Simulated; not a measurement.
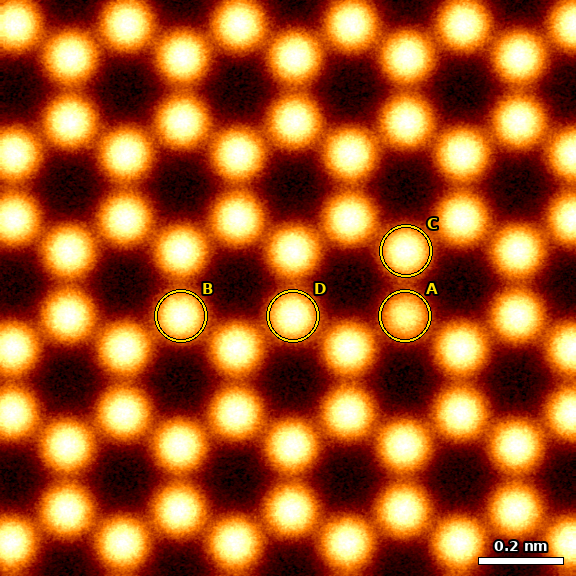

HAADF-like image of Ir (P6_3/mmc, No. 194) along [001]. The image is simulated as a sum over atoms of Z^1.7, blurred by a 0.89 Å probe (no channelling). The probe carries 15 % of its weight in a tail 2.5 times as wide. The display is stretched by a gamma of 0.65; percentages refer to the linear signal. Shot noise and a slight drift were added.

The sample is 4 repeats (17.7 Å) thick. One point defect was put into the perfect crystal, without relaxing the atoms around it. Brightness is counted from the darkest point of the image. Host structure: coordinates from a relaxation with the program, DFT, r2SCAN, plane waves (500 eV) with PAW, scalar-relativistic; the starting structure was generated, so it need not be a known form of this composition.

> Which ringed column holds the defect, and does it scatter more or less than its equals?

A; it scatters less. The column holds 4 atoms (Ir) through the sample, and one Ir atom is missing, so its peak drops to about 75 % of that of its equals.

Cost: a run of the r2SCAN relaxation behind this (2 atoms in its input) took 64 s on 2 threads of Arm Neoverse V1, with a peak memory of 0.45 GiB. The host was shared, so the time is rough. The program was a development build.
